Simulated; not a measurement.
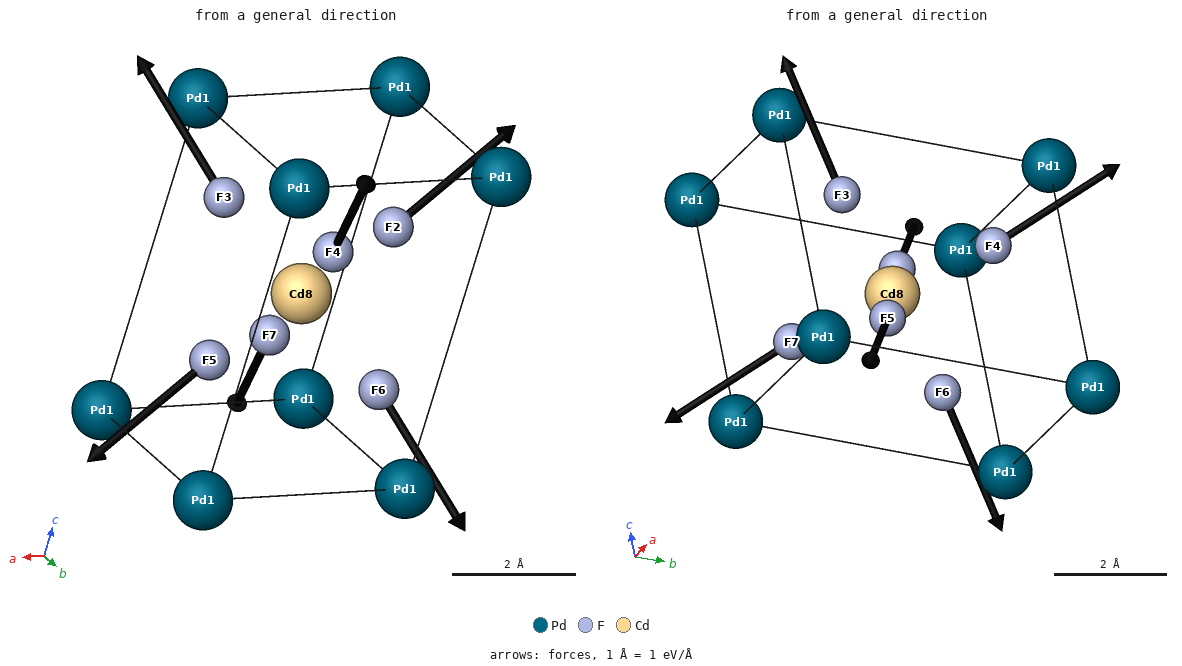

The image is a spheres-only drawing of a crystal, viewed from two general directions. Lines trace the edges of the simulation cell. The arrows are the computed forces on the atoms.

System: CdPdF6. Method: DFT, PAW plane waves, r2SCAN; 500 eV cutoff, a 6×6×6 grid in reciprocal space, Fermi-Dirac smearing of 0.1 eV, no spin polarisation.

Is this an equilibrium geometry?

Answer. No. The atoms still feel forces of up to about 2.4 eV/Å, far above a usual threshold of 0.01 to 0.03 eV/Å.

Provenance: a generated cell, made by putting these elements into a known structure type (the compound may or may not exist in this form); not relaxed. It was the input of a calculation with the program.

The run behind this (8 atoms in its input) needed 2.1 min of wall time on one thread (processor not recorded). The program was a development build.
